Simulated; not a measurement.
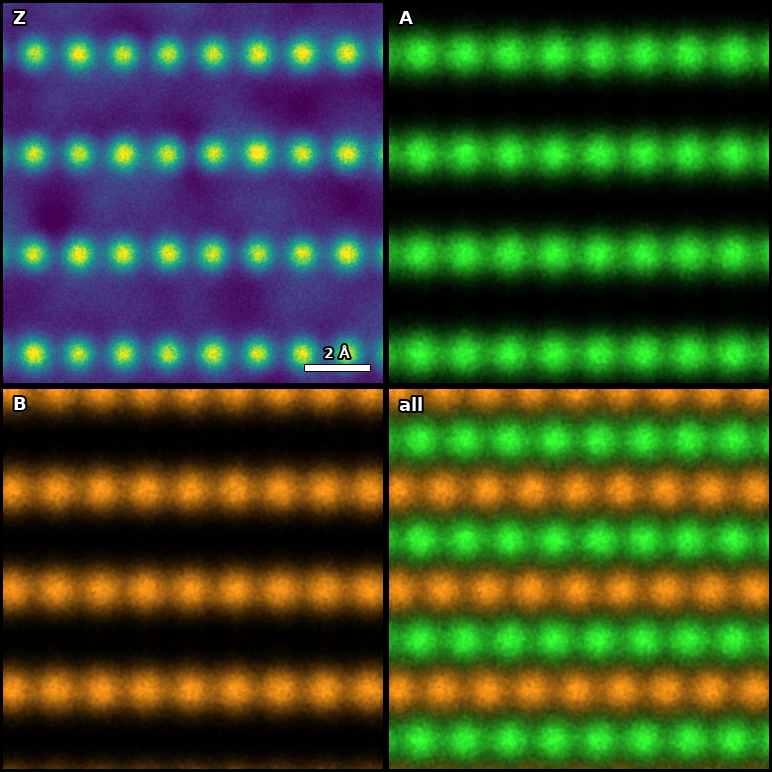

LaO (Pm-3m, No. 221) along [210]. Panel Z: Simulation: incoherent imaging, intensity Z^1.8 per atom, probe width 0.81 Å, thin sample. The probe carries 15 % of its weight in a tail 2.5 times as wide. Shot noise and the speckle of an amorphous layer were added. The other panels are simulated element maps (the number of atoms of one element along the beam, blurred by 1.1 Å, with counting noise; each on its own scale, no channelling); the last overlays them. Model: the end point of a relaxation with DFT PBE, scalar-relativistic, plane waves, PAW; the starting structure was generated, so it need not be a known form of this composition.

Space group Pm-3m (No. 221). a = 3.159 Å, b = 3.159 Å, c = 3.159 Å, α = 90.00°, β = 90.00°, γ = 90.00°
```tsv
atom	site	symmetry	x	y	z
La	1a	m-3m	0.0000	0.0000	0.0000
O	1b	m-3m	0.5000	0.5000	0.5000
```

Which element does each lettered map show?

Answer. A: La, B: O. The projected cell (1.41 × 3.16 Å, 90°) holds 2 columns: 1 of La and 1 of O. No column is shared by two of the mapped elements.

The PBE cell relaxation behind this (2 atoms in its input) needed 27 s of wall time on one thread of Arm Neoverse V1, with a peak memory of 0.39 GiB. Launch command: `dft run input.yaml --threads 1 --pin off --max-ram 2048MiB --backend cpu --events-out ev --progress --plain --runs-dir out`. The host was shared, and the program was a development build.
